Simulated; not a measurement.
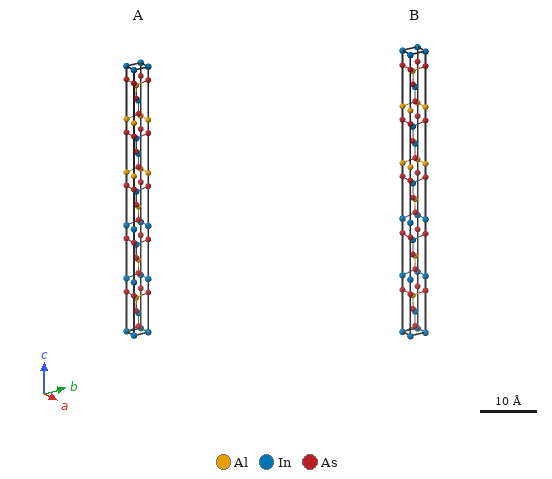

Two geometries of crystalline Al2In3As5 (a generated structure, set up in R3m) (coarse preliminary run), drawn at one scale. One is the start of a relaxation, the other its converged end. A ball-and-stick model of the conventional cell (3 times the calculation's cell), seen slightly off an axis. Lengths and directions refer to the drawn axes.

Theory: DFT PBE, scalar-relativistic, plane waves, PAW. Set-up: plane-wave cutoff 420 eV; k-point mesh 6 × 6 × 6; occupations gaussian; smearing width 0.1 eV; no spin polarisation; cell and atoms relaxed; force threshold 0.04 eV/Å; at most 70 steps.

> Which geometry has the lower energy?

Structure B is the relaxed one. Over 3 accepted moves (4 points after the start) the energy falls by 2.121 eV per cell of the calculation. Largest force component: 1.7 eV/Å at the start, 0.016 eV/Å at the end. Pressure: 15.26 GPa at the start and 0.08 GPa at the end. The SCF was repeated once at an unchanged geometry on a basis and grid sized afresh for the cell, which shifted the energy by 13.5 meV per cell of the calculation at most. An As atom moves most relative to the cell: 0.17 Å along +c. Largest moves by element: As 0.17 Å, In 0.09 Å, Al 0.05 Å. The volume changes by +18.8 %, with a = b 4.005 → 4.240 Å (+5.9 %), c 49.050 → 51.966 Å (+5.9 %). Near-neighbour distances that change, for instance: As–In 2.453 → 2.675 Å, As–In 2.453 → 2.632 Å, Al–As 2.453 → 2.556 Å, Al–As 2.453 → 2.470 Å. Bond angles that change, for instance: As–Al–As 109.5° → 106.7°, Al–As–In 109.5° → 106.7°, As–Al–As 109.5° → 112.1°. The space group stays R3m (No. 160). Cost: 92 s on 4 threads of Arm Neoverse V1, on a shared host, peak memory 0.97 GiB.
